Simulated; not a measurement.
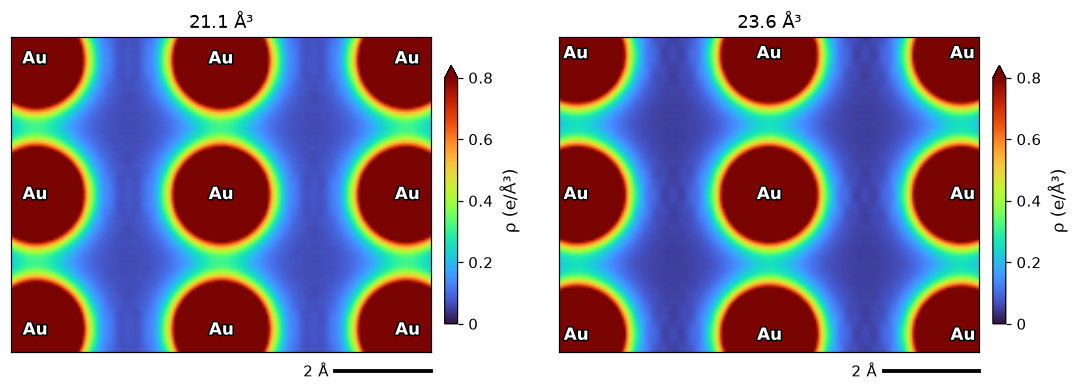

Au. The valence electron density of cells scaled evenly to different volumes (given per atom above each panel), on the (11̄0) plane of each (indices in the axes of the cell below), at one length scale and on one colour scale.

A generated structure, not necessarily the stable one.

These are results of an electronic-structure code, DFT, BLYP, plane waves (420 eV) with PAW, scalar-relativistic, not measurements.

Core electrons are frozen (PAW), and the valence fields are smoothed inside the atomic spheres.

The largest cell:

```
Au
1.0
    -2.62254    3.00329    1.44420
     3.00329   -2.62254    1.44420
     2.80381    2.80381   -0.74686
Au
2
Direct
  0.01147 0.98853 0.00000
  0.73853 0.26147 0.50000
```

| volume (Å³/atom) | Au–Au contact in the plane (Å) | ρ at its midpoint (e/Å³) | pressure (GPa) | 
| --- | --- | --- | --- |
| 21.05 | 2.829 | 0.314 | 0.0 | 
| 22.74 | 2.903 | ? | ? | 
| 23.58 | 2.938 | 0.258 | −7.2 | 

**Estimate the missing row, and compare with the calculation.**

Over the known rows ln ρ falls by 1.80 per Å of Au–Au distance (the line through the two), which gives 0.275 e/Å³ at 2.903 Å; the calculation gives 0.276 e/Å³. For the pressure, a straight line in volume between the neighbouring rows gives −4.8 GPa; the calculation gives −5.5, lower because pressure rises ever faster on compression.

Time and hardware: 3 timed runs behind this (BLYP equation of state; inputs of 2 atoms) needed 12 to 13 s of wall time each, on 2 threads of Arm Neoverse V2. The hosts were shared with other jobs. The program was a development build.
